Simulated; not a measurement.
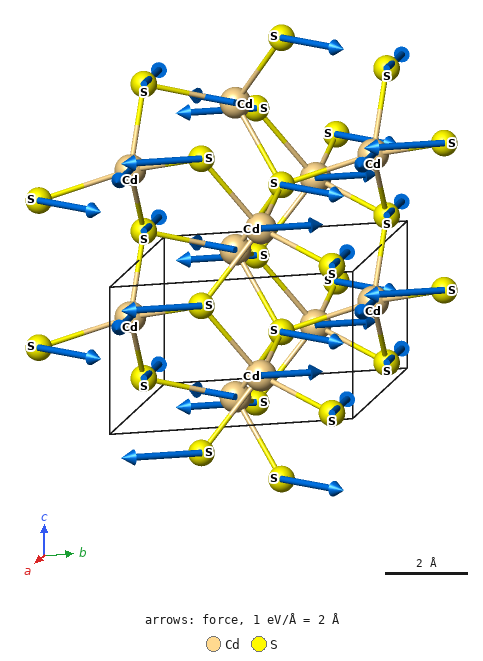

Starting geometry of crystalline CdS (a generated structure, set up in P3_221) (coarse preliminary run) with the computed forces as blue arrows. A ball-and-stick model of the cell of the calculation, repeated 1 × 1 × 2 with one cell outlined, seen slightly off an axis.

The calculation used an electronic-structure code, DFT PBE, scalar-relativistic, plane waves, PAW. Set-up: plane-wave cutoff 420 eV; k-point mesh 3 × 3 × 6; occupations gaussian; smearing width 0.1 eV; no spin polarisation; cell and atoms relaxed; force threshold 0.04 eV/Å; at most 70 steps.

> What follows when this structure is relaxed?

It isn't relaxed: the largest force vector, on S atoms, is 1.04 eV/Å. The final displacements follow the starting forces only in part (cosine between the two patterns 0.66). The largest moves relative to the cell, 0.041 Å, are those of S atoms. By element the largest moves are S 0.041 Å, Cd 0.008 Å. Cell: a = b 6.277 → 6.609 Å (+5.3 %), c 3.702 → 4.008 Å (+8.3 %). Volume +20.0 %. Some distances before and after: Cd–S 2.408 → 2.599 Å, Cd–S 2.448 → 2.566 Å. Bond angles that change, for instance: Cd–S–Cd 122.1° → 124.1°. The space group stays P3_221 (No. 154). Over 3 accepted moves (4 points after the start) the energy falls by 181 meV per atom. Largest force component: 1 eV/Å at the start, 0.036 eV/Å at the end. The pressure goes from 15.36 to −0.15 GPa. At 1 point the geometry stayed and the basis and grid were re-selected for the new cell (energy shift of 0.9 meV per atom at most each time).

Cost: the PBE cell relaxation behind this (6 atoms in its input) took 75 s (wall time) on one thread of Arm Neoverse N1, with a peak memory of 0.38 GiB. The command was `dft run input.yaml --threads 1 --pin off --max-ram 2560MiB --backend cpu --events-out ev --progress --plain --runs-dir out`. The host was shared, and the program was a development build.
